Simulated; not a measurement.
System: tetragonally strained zincblende GaSb, space group I-4m2 (No. 119), 2 atoms in the primitive cell, relaxed with r2SCAN, then under −2 % epitaxial xy strain; a = 4.249 Å, c = 6.234 Å (tetragonal axes). Run without spin-orbit coupling: r2SCAN, built-in PAW set, 8×8×8 k mesh, 500 eV cutoff, Fermi-Dirac smearing of 0.02 eV. Run with it: r2SCAN, built-in PAW set, 8×8×8 k mesh, 500 eV cutoff, Fermi-Dirac smearing of 0.02 eV. Neither carries moments.

Without spin-orbit coupling the direct gap is 0.51 eV at Γ.

**What does spin-orbit coupling change near the gap?**

Without it a twofold level lies 0.241 eV above a single one. The coupling mixes them into three pairs, the lower two 0.145 and 0.807 eV under the top one. The vertical gap goes from 0.51 to 0.29 eV at Γ. The smallest gap over all k points computed narrows from 0.51 eV (valence top at Γ, conduction bottom at Γ) to 0.29 eV.

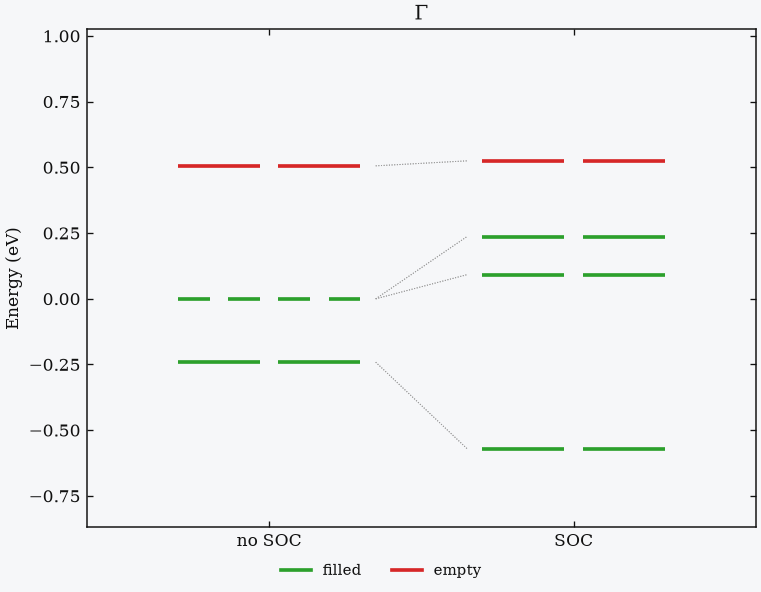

Levels at Γ, each bar one state with spin counted. Zero is the valence top without spin-orbit coupling, and the two sets are aligned on the mean of the six top valence states at Γ.

The PAW data sets were made with another functional. LDA, GGA and most meta-GGA functionals understate gaps.

Timing: of two timed runs behind this (inputs of 2 atoms), the shorter needed 5.7 s of wall time and the longer 8.1 s, on 2 threads of AMD EPYC 7R13 (Zen 3), plus one NVIDIA H100 GPU for one of the runs. For example: r2SCAN single point, 5.7 s on 2 threads. The hosts were shared, and the program was a development build.
